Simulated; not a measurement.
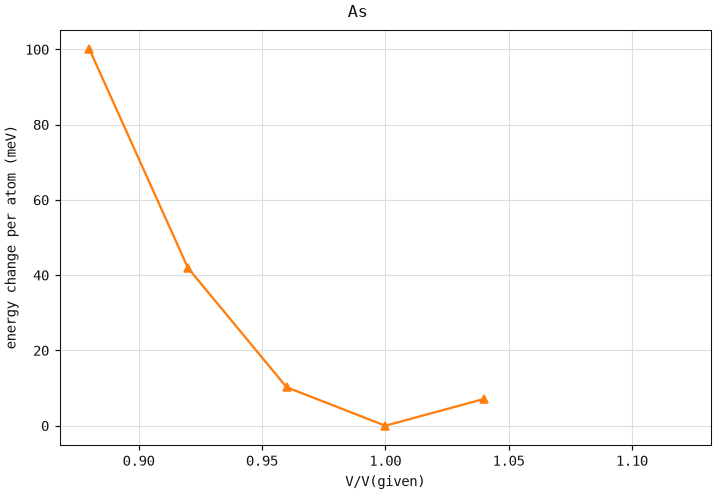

Plotted: energy change per atom against V/V(given) for As, space group P6/mmm (No. 191).

Cell as given: a = 4.752 Å, b = 4.752 Å, c = 2.765 Å, α = 90.00°, β = 90.00°, γ = 120.00°; 3 atoms.

Method: plane-wave DFT, scalar-relativistic PAW made under PBE with cores redone for the functional, no dispersion; the given relaxed cell is scaled uniformly, energy at zero smearing counts from the unscaled cell, pressure at the given Fermi-Dirac smearing is positive in compression. Level: LDA, no spin polarisation.

| setting | value |
| --- | --- |
| wave cutoff | 420 eV |
| smearing width | 0.1 eV |
| k mesh | 9×9×13 |

V(given) is 18.03 Å³/atom.

The points at V/V(given) 1.08 and 1.12 are left out of the plot. What values does the calculation give there?

```json
{"V/V(given)": "1.08", "energy change per atom (meV)": "28"}
{"V/V(given)": "1.12", "energy change per atom (meV)": "60"}
```

Timing: 7 timed runs behind this (inputs of 3 atoms) needed 2.7 to 3.8 s of wall time each (median 2.8 s), on 2 threads of Intel Xeon Platinum 8488C (Sapphire Rapids). The hosts were shared, and the program was a development build.
